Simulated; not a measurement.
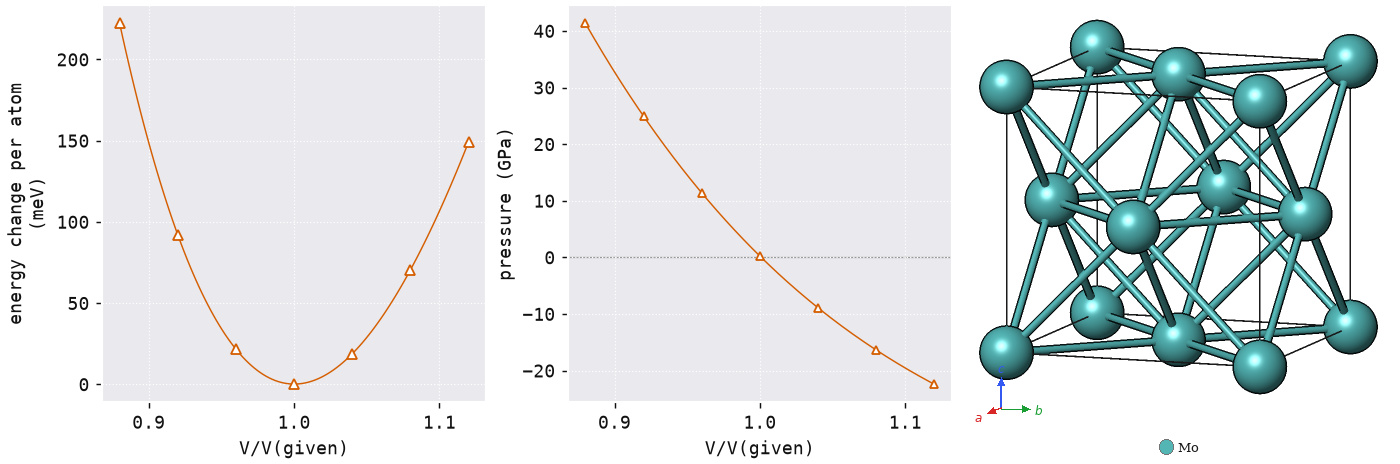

Calculation: plane-wave DFT, scalar-relativistic PAW made under PBE with cores redone for the functional, no dispersion; the given relaxed cell is scaled uniformly, energy at zero smearing counts from the unscaled cell, pressure at the given Fermi-Dirac smearing is positive in compression. Level: r2SCAN, no spin polarisation.

- wave cutoff: 500 eV
- smearing width: 0.1 eV
- k mesh: 15×15×15

Cell as given: a = 2.820 Å, b = 2.820 Å, c = 2.820 Å, α = 60.00°, β = 60.00°, γ = 60.00°; 1 atom.

Energy change per atom and pressure against V/V(given) for Mo, space group Fm-3m (No. 225). The conventional cell is drawn beside the plot.

V(given) is 15.86 Å³/atom.

A third-order Birch–Murnaghan fit gives V0 = 15.86 Å³/atom, B0 = 252 GPa and B′ = 3.9. The energy change per atom is 222 meV at V/V(given) 0.88 and 149 meV at 1.12; the lowest computed point is at V/V(given) 1.00 (0 meV), in a single well. The pressure falls from 41.33 GPa at V/V(given) 0.88 to −22.42 GPa at 1.12, and changes sign near 1.00.

Cost: 7 timed runs behind this (r2SCAN equation of state) took 4.9 to 7.8 s of wall time each (median 6.9 s), on one thread of Intel Xeon Platinum 8259CL (Skylake/Cascade Lake). The hosts were shared, and the program was a development build.
